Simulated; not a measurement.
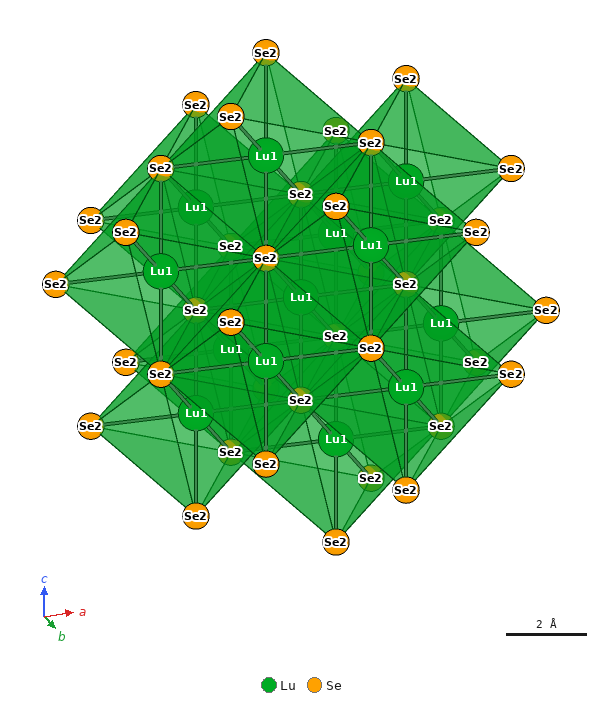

The input geometry of run A (polyhedral view of the cell 4 times as large as that of the calculation, set on its symmetry axes, seen at an oblique angle; polyhedra are completed across the faces of the cell; atoms are numbered from 1 in the order of the input).

## LuSe: a failed or faulty run and its cure

System: LuSe (Fm-3m, 2 atoms in the cell).
Method of run A: DFT, PBE, plane waves, PAW, Ueff = 20 eV on Se p, no spin polarisation.

The structure was built on a prototype by a generator; it need not be a known phase. Some settings of this run were made unusual or wrong on purpose. Text and figures count atoms from 1; the logs count them from 0 in places.

**Input file, run A**
```yaml
crystal:
  lattice:
    - [0.0, 2.7880013778, 2.7880013778]
    - [2.7880013778, 0.0, 2.7880013778]
    - [2.7880013778, 2.7880013778, 0.0]
  atoms:
    - { symbol: Lu, position: [0.5, 0.5, 0.5] }
    - { symbol: Se, position: [0.0, 0.0, 0.0] }
basis:
  ecutwfc: 420
  ecutrho_ratio: 4
kpoints:
  mp_grid: { grid: [8, 8, 8] }
hamiltonian:
  xc: pbe
  hubbard: { sites: [{ species: Se, l: p, u_eff: 20.0 }] }
scf:
  occupations: { method: gaussian, width: 0.05 }
  max_iter: 75
output:
  forces: true
  stress: true
```

Command:
```bash
dft run input.yaml --threads 4 --pin off --max-ram 6144MiB --backend cpu --events-out ev --progress --plain --runs-dir out
```

Hardware: 4 threads of Intel Xeon (Sapphire Rapids), 16 GiB of memory available, shared host.

**Output, shortened to warnings, some set-up lines, iterations and results (run A)**
```
Basis set: ecut = 420 eV, 869 PW (Γ), exchange–correlation on 54×54×54 points (8 copies of the dense FFT grid, shifted against one another)
Symmetry: 48 space group operations
k-points: 29 of 512
Initial density: superposition of atomic densities (chi_scale 0.1, normalization cell, long waves kept (reshape's long-wave potential 0.00 eV rms))
[...]
SCF iter   1: F=—  HF=-20194.750501 eV  |F-HF|=—  |Δ(HF+E_count)|=         —  Δρ=7.73e-2  dr2=2.54e0  ethr=3.10e-3  ⟨swp⟩=5.1  Hψ=3414  notcnv=0
SCF iter   2: F=—  HF=-20195.009714 eV  |F-HF|=—  |Δ(HF+E_count)|=   2.59e-1  Δρ=3.78e-2  dr2=4.65e-1  ethr=3.10e-3  ⟨swp⟩=3.0  Hψ=1735  notcnv=0  defer=11
SCF iter   3: F=—  HF=-20195.761260 eV  |F-HF|=—  |Δ(HF+E_count)|=   7.52e-1  Δρ=2.79e-2  dr2=2.58e-1  ethr=1.13e-3  ⟨swp⟩=3.9  Hψ=2185  notcnv=0  defer=11
SCF iter   4: F=—  HF=-20195.830063 eV  |F-HF|=—  |Δ(HF+E_count)|=   6.88e-2  Δρ=1.32e-2  dr2=9.63e-2  ethr=6.29e-4  ⟨swp⟩=3.7  Hψ=2021  notcnv=0  defer=11
SCF iter   5: F=—  HF=-20195.809454 eV  |F-HF|=—  |Δ(HF+E_count)|=   2.06e-2  Δρ=5.53e-3  dr2=2.60e-2  ethr=2.35e-4  ⟨swp⟩=2.9  Hψ=1772  notcnv=0  defer=11
SCF iter   6: F=—  HF=-20195.797605 eV  |F-HF|=—  |Δ(HF+E_count)|=   1.18e-2  Δρ=2.88e-3  dr2=5.27e-3  ethr=6.34e-5  ⟨swp⟩=2.9  Hψ=1904  notcnv=0  defer=11
SCF iter   7: F=—  HF=-20195.797804 eV  |F-HF|=—  |Δ(HF+E_count)|=   1.99e-4  Δρ=9.32e-4  dr2=1.64e-4  ethr=1.29e-5  ⟨swp⟩=2.2  Hψ=1227  notcnv=0  defer=11
SCF iter   8: F=—  HF=-20195.798075 eV  |F-HF|=—  |Δ(HF+E_count)|=   2.70e-4  Δρ=2.65e-4  dr2=4.39e-5  ethr=3.99e-7  ⟨swp⟩=3.0  Hψ=1820  notcnv=0  defer=11
SCF iter   9: F=—  HF=-20195.798127 eV  |F-HF|=—  |Δ(HF+E_count)|=   5.26e-5  Δρ=1.58e-4  dr2=1.54e-5  ethr=1.07e-7  ⟨swp⟩=2.2  Hψ=1390  notcnv=0  defer=11
SCF iter  10: F=—  HF=-20195.798135 eV  |F-HF|=—  |Δ(HF+E_count)|=   7.23e-6  Δρ=2.96e-5  dr2=4.69e-7  ethr=3.76e-8  ⟨swp⟩=2.0  Hψ=1314  notcnv=0  defer=11
SCF iter  11: F=—  HF=-20195.798134 eV  |F-HF|=—  |Δ(HF+E_count)|=   2.53e-7  Δρ=1.26e-5  dr2=9.72e-8  ethr=2.44e-10  ⟨swp⟩=11.1  Hψ=4987  notcnv=0
SCF iter  12: F=-20195.798134 eV  HF=-20195.798134 eV  |F-HF|=5.36e-8  |Δ(HF+E_count)|=   2.69e-8  Δρ=4.03e-6  dr2=5.82e-9  ethr=2.37e-10  ⟨swp⟩=5.8  Hψ=3474  notcnv=0
SCF 1 converged in 12 iterations: F = -20195.798134 eV  dr2 = 5.82e-9
SCF converged after 12 iterations
Free energy (F): -20195.798134 eV
Harris-Foulkes:  -20195.798134 eV  (|F-HF|=5.36e-8)
Internal energy: -20195.795377 eV  (E = F + TS)
E sigma→0 (E₀):  -20195.796756 eV
Entropy (-TS):   -0.002757 eV (-1.379 meV/atom)
Fermi energy:    15.688760 eV
--- Per-component energies (eV) ---
  E_band       = -284.327936
  E_kinetic    = 551.095140
  E_local      = -8568.962712  (includes V_loc(G=0)·N_el)
  E_nonlocal   = -24.976952
  E_hartree    = 3791.294792
  E_xc         = -328.071996
  E_vxc        = -363.906393  (∫ρ·V_xc dr)
  E_hubbard    = 6.024385  (on-site DFT+U / exact-exchange correction)
  E_vhub       = -41.157748  (the Hubbard potential's part of the band-sum identity)
  E_paw        = -9280.972501  (= ΣΔE_a)
  E_vpaw       = 580.992704  (= ΣTr[D̂ρ^β])
  E_aug_tail   = -0.000548  (compensation charges beyond the density's cutoff)
  E_ewald      = -6341.224985
  E_smearing   = -0.002757  (= −TS)
  E_closure    = -0.000000  (closes the sum)
  Σ components = -20195.798134   (vs F -20195.798134, Δ=0.00e0)
--- Forces (eV/Å), atoms counted from 1 ---
  atom   1  Lu     0.00000000    -0.00000000     0.00000000
  atom   2  Se    -0.00000000     0.00000000     0.00000000
  max |Σ_I F_I| component: 1.33e-28 eV/Å
--- Stress (GPa, compression-positive) ---
       19.907354       0.000000       0.000000
        0.000000      19.907354       0.000000
        0.000000       0.000000      19.907354
  P = ⅓ Tr σ = 19.9074 GPa (199.074 kbar)
Occupation matrices written to [file]
```

**What should be changed in this input?**

This input holds a deliberate fault: an enormous or negative U (`hamiltonian.hubbard`). Such a U drives the occupations to unphysical values. The run converged all the same; its numbers are those of the faulty input and shouldn't be used.

A run of the same system that converges differs from this input as follows (lines with − go, lines with + come):
```diff
-  hubbard: { sites: [{ species: Se, l: p, u_eff: 20.0 }] }
-  max_iter: 75
+  eigenvalues: true
```

**Output, shortened to warnings, some set-up lines, iterations and results (run B)**
```
Basis set: ecut = 420 eV, 869 PW (Γ), exchange–correlation on 54×54×54 points (8 copies of the dense FFT grid, shifted against one another)
Symmetry: 48 space group operations
k-points: 29 of 512
Initial density: superposition of atomic densities (neutral atoms: chi_scale 0, normalization atom), corrected by the library's trained network
[...]
SCF iter   1: F=—  HF=-20204.533258 eV  |F-HF|=—  |Δ(HF+E_count)|=         —  Δρ=8.25e-4  dr2=1.05e-4  ethr=1.77e-3  ⟨swp⟩=5.2  Hψ=3438  notcnv=0
SCF iter   2: F=—  HF=-20204.530893 eV  |F-HF|=—  |Δ(HF+E_count)|=   2.36e-3  Δρ=3.97e-4  dr2=2.53e-5  ethr=2.57e-7  ⟨swp⟩=4.3  Hψ=2597  notcnv=0  defer=6
SCF iter   3: F=—  HF=-20204.530873 eV  |F-HF|=—  |Δ(HF+E_count)|=   1.98e-5  Δρ=2.41e-4  dr2=8.98e-6  ethr=6.16e-8  ⟨swp⟩=3.0  Hψ=1639  notcnv=0  defer=6
SCF iter   4: F=—  HF=-20204.530883 eV  |F-HF|=—  |Δ(HF+E_count)|=   9.41e-6  Δρ=7.85e-5  dr2=9.35e-7  ethr=2.19e-8  ⟨swp⟩=2.2  Hψ=1429  notcnv=0  defer=6
SCF iter   5: F=—  HF=-20204.530885 eV  |F-HF|=—  |Δ(HF+E_count)|=   1.91e-6  Δρ=2.49e-5  dr2=1.46e-7  ethr=2.28e-9  ⟨swp⟩=2.6  Hψ=1422  notcnv=0  defer=6
SCF iter   6: F=-20204.530885 eV  HF=-20204.530885 eV  |F-HF|=4.49e-9  |Δ(HF+E_count)|=   1.53e-7  Δρ=9.56e-6  dr2=1.03e-8  ethr=2.44e-10  ⟨swp⟩=8.8  Hψ=4535  notcnv=0
SCF 1 converged in 6 iterations: F = -20204.530885 eV  dr2 = 1.03e-8
SCF converged after 6 iterations
Free energy (F): -20204.530885 eV
Harris-Foulkes:  -20204.530885 eV  (|F-HF|=4.49e-9)
Internal energy: -20204.528137 eV  (E = F + TS)
E sigma→0 (E₀):  -20204.529511 eV
Entropy (-TS):   -0.002748 eV (-1.374 meV/atom)
Fermi energy:    16.215907 eV
--- Per-component energies (eV) ---
  E_band       = -259.577111
  E_kinetic    = 542.784113
  E_local      = -8556.587187  (includes V_loc(G=0)·N_el)
  E_nonlocal   = -20.465744
  E_hartree    = 3781.341787
  E_xc         = -325.412395
  E_vxc        = -360.650179  (∫ρ·V_xc dr)
  E_paw        = -9284.963178  (= ΣΔE_a)
  E_vpaw       = 572.659312  (= ΣTr[D̂ρ^β])
  E_aug_tail   = -0.000550  (compensation charges beyond the density's cutoff)
  E_ewald      = -6341.224985
  E_smearing   = -0.002748  (= −TS)
  E_closure    = -0.000000  (closes the sum)
  Σ components = -20204.530885   (vs F -20204.530885, Δ=0.00e0)
--- Forces (eV/Å), atoms counted from 1 ---
  atom   1  Lu     0.00000000    -0.00000000     0.00000000
  atom   2  Se    -0.00000000     0.00000000     0.00000000
  max |Σ_I F_I| component: 1.21e-28 eV/Å
--- Stress (GPa, compression-positive) ---
        3.118967       0.000000      -0.000000
        0.000000       3.118967       0.000000
       -0.000000      -0.000000       3.118967
  P = ⅓ Tr σ = 3.1190 GPa (31.190 kbar)
```

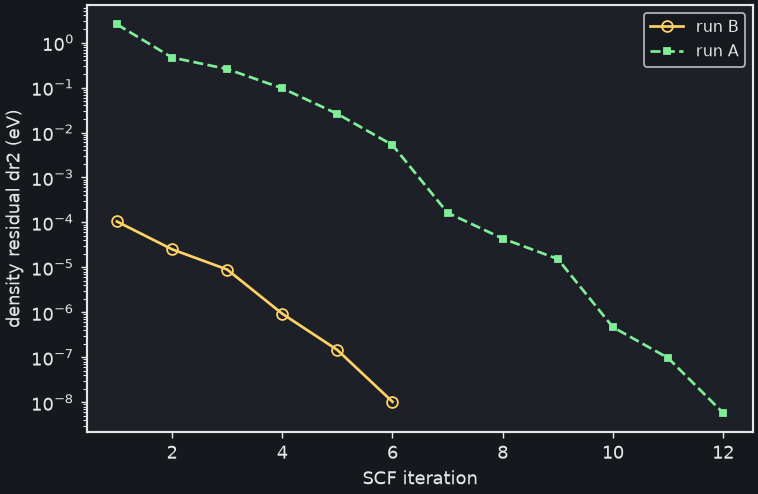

Convergence of the two runs: density residual dr2 against the SCF iteration. Run B takes 6 iterations in all, and run A takes 12.

**The two runs side by side**

| quantity | run A | run B |
| --- | --- | --- |
| outcome | converged | converged |
| free energy per atom (eV) | −10097.8991 | −10102.2654 |
| energy per atom, smearing taken to zero (eV) | −10097.8984 | −10102.2648 |
| gap on the mesh (eV) | – | 0.00 |
| pressure (GPa) | 19.91 | 3.12 |
| largest force (eV/Å) | 0.000 | 0.000 |
| SCF iterations | 12 | 6 |
| irreducible k-points | 29 | 29 |
| plane waves at Γ | 869 | 869 |
| wall time (shared host) | 1.1 s | 0.53 s |

The total energies belong to different models, so their difference says nothing on which is more stable or more accurate. The pressure goes from 19.91 to 3.12 GPa. The SCF takes 6 iterations against 12. The two runs start from different initial densities, which also moves the count.
